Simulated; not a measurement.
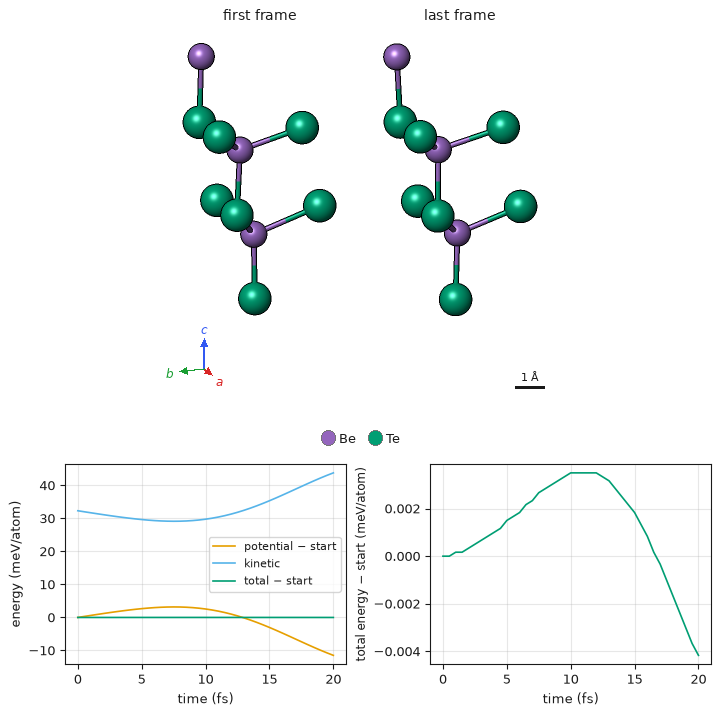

First-principles dynamics of a slab of composition BeTe (6 atoms in the cell), 20 fs long. The picture is a ball-and-stick view of the simulation cell, with the vacuum cut short, seen slightly off an axis. Bonds to atoms that aren't drawn are left out.

The calculation used DFT, PAW plane waves, PBEsol. Settings: plane-wave cutoff 420 eV; k-point mesh 4 × 4 × 1; cold smearing 0.15 eV; constant energy (NVE); velocities drawn for 300 K; time step 0.5 fs.

The input:
```yaml
crystal:
  lattice:
    - [3.856458, 0.0, 0.0]
    - [1.873907, -3.251361, 0.0]
    - [0.0, 0.0, 18.934835]
  atoms:
    - { symbol: Be, position: [0.307022, 0.312564, 0.140487] }
    - { symbol: Be, position: [0.692601, 0.57231, 0.310634] }
    - { symbol: Be, position: [0.102765, 0.897288, 0.472413] }
    - { symbol: Te, position: [0.274872, 0.29199, 0.020801] }
    - { symbol: Te, position: [0.651433, 0.599189, 0.190096] }
    - { symbol: Te, position: [0.033638, 0.903415, 0.349617] }
kpoints:
  mp_grid: { grid: [4, 4, 1] }
magnetization:
  spin_polarized: false
scf:
  occupations: { method: cold, width: 0.15 }
hamiltonian:
  pseudopotentials: { kind: paw }
  xc: pbesol
basis:
  ecutwfc: 420
md:
  timestep: 0.5
  n_steps: 40
  ensemble: nve
  temperature: 300.0
  initial_velocities: maxwell_boltzmann
  seed: 583382
```

Run as
```bash
dft run input.yaml --threads 2 --pin off --max-ram 2560MiB --backend cpu --events-out ev --progress --plain --runs-dir out
```

Q: How well is the energy conserved, and can the run be trusted?

A: The total energy stays between −0.0042 and 0.0035 meV per atom of its start. A straight-line fit has a slope that amounts to −0.0021 meV per atom over 20 fs (under 0.1 % of the mean kinetic energy), and the ripple about it is under 0.1 % of the kinetic energy's fluctuation. With a drift under 2 % and a ripple under 7 %, the integration is accurate. The mean temperature in the second half is 333 K (standard deviation 42 K). The potential energy is still drifting at the end, so the run hasn't reached equilibrium. The potential energy in the second half lies on average 3.6 meV per atom below the first frame.

Limits of the set-up: the k-point mesh is coarse for a cell with partly filled bands.

The run took 2.1 min on 2 threads of Arm Neoverse N1, on a shared host, peak memory 0.47 GiB.
